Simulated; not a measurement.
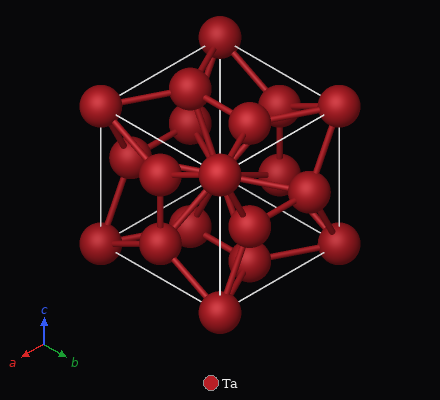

The structure, seen along [111]; the drawing may span several cells.

Structure (in its standard cell), coordinates from a relaxation with DFT, LDA (PW92), plane waves (420 eV) with PAW, scalar-relativistic; the starting structure was generated, so it need not be a known form of this composition:

```xyz
8
Lattice="5.2079 0.0000 0.0000 0.0000 5.2079 0.0000 0.0000 0.0000 5.2079" Properties=species:S:1:pos:R:3 pbc="T T T"
Ta    0.0000    0.0000    0.0000
Ta    2.6040    2.6040    2.6040
Ta    1.3020    0.0000    2.6040
Ta    3.9059    0.0000    2.6040
Ta    2.6040    1.3020    0.0000
Ta    2.6040    3.9059    0.0000
Ta    0.0000    2.6040    1.3020
Ta    0.0000    2.6040    3.9059
```

**What does the kinematic electron diffraction pattern along [111] look like at 200 kV (B = 1 Å²)?**

The spots form a hexagonal net with both shortest vectors at d = 3.68 Å, 60.0° apart. They are -1 0 1 (itself too weak to see) and 0 -1 1 (itself too weak to see). The pattern has symmetry 6mm. Reflections such as 0 1 -1, 1 -1 0, 1 0 -1 are allowed by the space group alone, but for these atoms absent or too weak to see.

Strongest reflections with d > 1.13 Å, one of each family (|F|² from tabulated Gaussian fits of the electron scattering factors, times a small damping for the curvature of the Ewald sphere):

| hkl | d (Å) | I (strongest = 100) |
| --- | --- | --- |
| 2 -1 -1 | 2.126 | 100 |
| 3 -1 -2 | 1.392 | 40 |

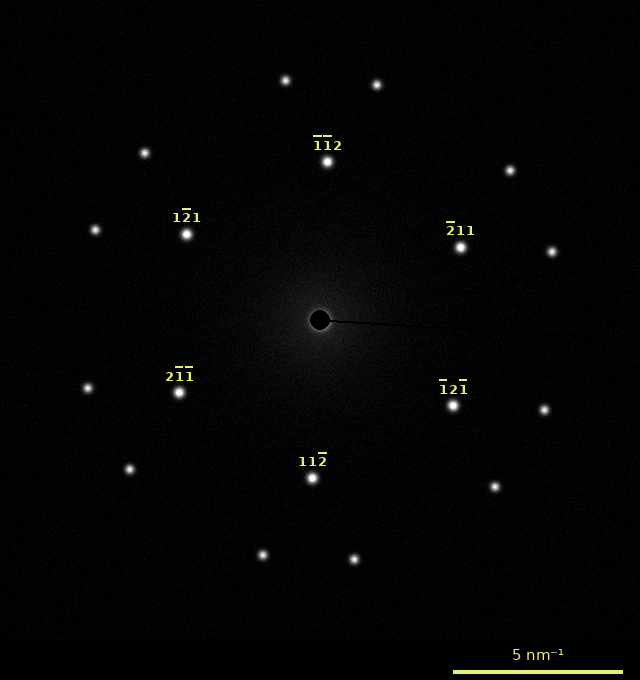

Calculated pattern, seen from the source side with [111] pointing towards the source.

Run time: the run behind this (8 atoms in its input) took 22 s (wall time) on 2 threads (processor not recorded). The program was a development build.
